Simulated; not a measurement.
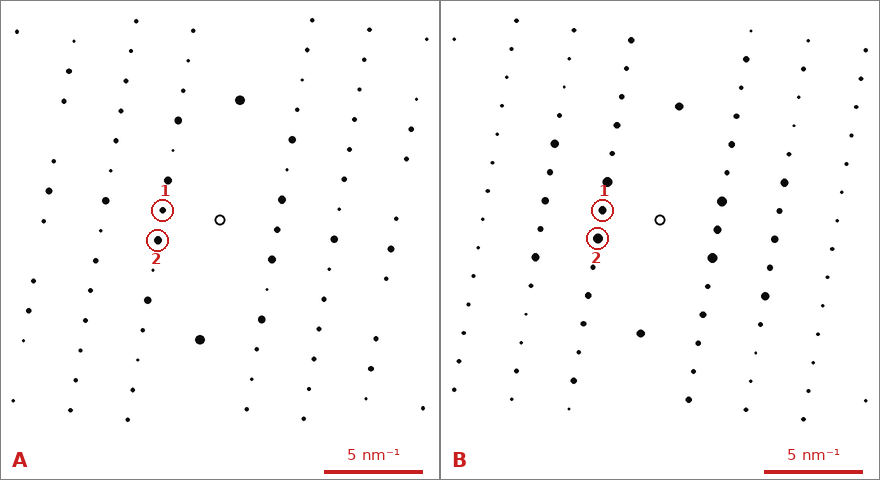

Kinematic electron diffraction patterns (120 kV, B = 0.5 Å², same scale) along [1-10] of the run's own cell, for the start and the end of one relaxation of PO2 with DFT, PAW plane waves, r2scan. k mesh 6×6×5. The start is a generated model structure, and the relaxation ends in the nearest stationary point of its symmetry, not necessarily the ground state. Spot 1 is -1 -1 0 and spot 2 is -1 -1 -1 in both.

Start structure:

```
P O
1.0
     4.74177    0.00000    0.00000
     0.00000    4.74177    0.00000
     0.00000    0.00000    6.39157
P O
4 8
Cartesian
  1.5724 1.5724 0.0000
  0.7985 3.9433 1.5979
  3.1694 3.1694 3.1958
  3.9433 0.7985 4.7937
  1.0892 0.7814 1.3544
  1.5894 3.4601 2.9523
  3.6526 3.9603 4.5502
  3.1523 1.2817 6.1480
  3.4601 1.5894 3.4393
  3.9603 3.6526 1.8414
  1.2817 3.1523 0.2435
  0.7814 1.0892 5.0372
```

> Which pattern belongs to the start structure, and which to the relaxed one?

A is the start: its cell gives d(1) = 3.353 Å, d(2) = 2.969 Å and an angle of 27.7°. B is the relaxed structure, with d(1) = 3.332 Å (-0.6 %), d(2) = 2.987 Å (+0.6 %) and 26.3°.

> Name reflections whose intensity changes strongly on relaxation.

3 3 0 goes from 24 to 1.6 % of the strongest spot; 2 2 1 goes from 0.66 to 14 % of the strongest spot; 2 2 2 goes from 6.2 to 50 % of the strongest spot.

> What did the relaxation do to the structure and the energy?

The volume changed by +4.2 % to 12.48 Å³ an atom; with the mean shift removed, the atoms moved by up to 0.43 Å relative to the cell; the space group stayed P4_12_12 (No. 92); the free energy fell by 490 meV an atom. Relaxed cell: a = 4.712 Å, b = 4.712 Å, c = 6.742 Å, α = 90.00°, β = 90.00°, γ = 90.00°.

Cost: the run behind this (12 atoms in its input) took 7.5 min of wall time on 2 threads (processor not recorded). The command was `dft run input.yaml --threads 2 --pin off --max-ram 3584MiB --backend cpu --events-out ev --progress --plain --runs-dir out`. The program was a development build.
